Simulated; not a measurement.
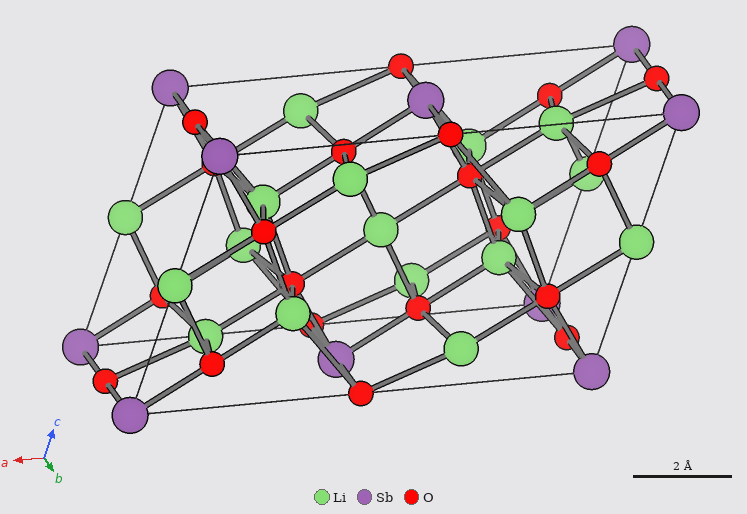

Structure drawing (ball-and-stick), viewed from a general direction. One conventional unit cell is framed, with atoms on its boundary repeated.

Edges and angles: a = 9.79 Å, b = 4.01 Å, c = 5.83 Å, α = 90.00°, β = 109.04°, γ = 90.00°.

The bonds drawn are Li–O up to 2.47 Å, O–Sb up to 2.50 Å (cut-off distances).

The composition is Li₅SbO₅.

> Which of the Bravais lattices applies?

Base-centred monoclinic.

> How far does the bonding extend?

With all bonds counted the structure is a three-dimensional framework. Leaving out the bonds to Li, what remains is SbO5 chains along [010].

Its origin is a structure as deposited in the Crystallography Open Database. The cell was then strained or its atoms displaced on purpose. It went into a calculation with the program.

Timing: the run behind this (11 atoms in its input) took 19 s (wall time) on one thread of Intel Xeon 6975P-C (Granite Rapids). The host was shared, so the time is rough. The program was a development build.
